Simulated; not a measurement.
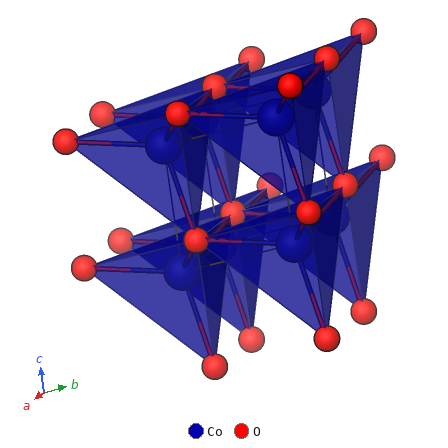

System: CoO, space group F-43m (No. 216) (cell built by us, not taken from a database). The picture shows the cell.

Structure:
```xyz
2
Lattice="0.0000 2.1745 2.1745 2.1745 0.0000 2.1745 2.1745 2.1745 0.0000" Properties=species:S:1:pos:R:3 pbc="T T T"
Co    0.0000    0.0000    0.0000
O     1.0872    1.0872    1.0872
```

Calculation: several magnetic starts of one crystal ranked with cell and atoms relaxed in each order, signs over the magnetic atoms (u up, d down), a propagation vector with a half doubling the cell with reversed moments; plane-wave DFT of a periodic cell. Level: PBEsol.

```tsv
setting	value
cell charge	0 e
exact exchange fraction	0
dispersion correction	none
potentials	PAW default
wave cutoff	420 eV
k mesh	16x16x16
occupation rule	Gaussian
occupation width	0.1 eV
```

The k mesh is that of the cell as given; doubled cells use half as many points along the doubled vectors; key: 1 = non-magnetic; 2 = ferromagnetic; 3 = antiferromagnetic doubled q=(0 0 1/2).

Describe the result: the energy above the lowest of each magnetic start.

Among these starts the lowest is no. 3; the next, no. 2, is 31 meV/atom higher. In rising order: no. 3 (0), no. 2 (31), no. 1 (103), in meV/atom. The largest site moment, in μB, is 0.000 for no. 1, 1.517 for no. 2 and 1.847 for no. 3. The final order is non-magnetic for no. 1, ferromagnetic for no. 2 and antiferromagnetic for no. 3.

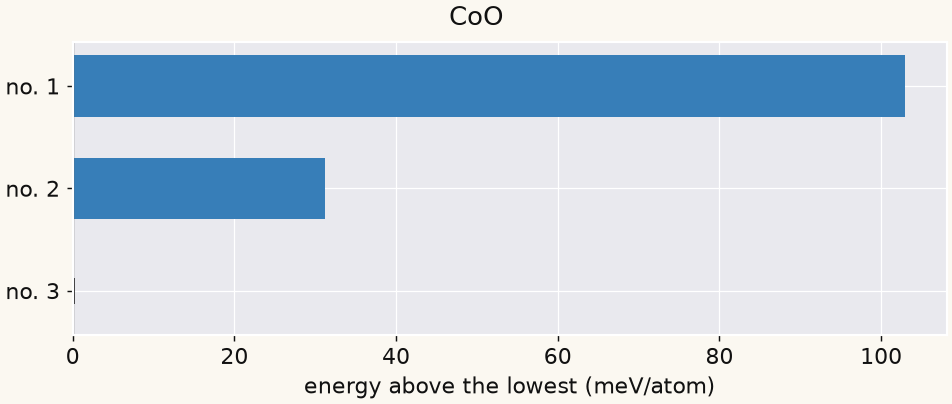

Timing: 3 timed runs behind this (PBEsol cell relaxation; inputs of 2 to 4 atoms) needed 27 s to 9.5 min of wall time each, on one thread of Intel Xeon at 2.7 GHz. Launch command: `dft run input.yaml --threads 1 --pin off --max-ram 2560MiB --backend cpu --events-out ev --progress --plain --runs-dir out`. The hosts were shared with other jobs. The program was a development build.
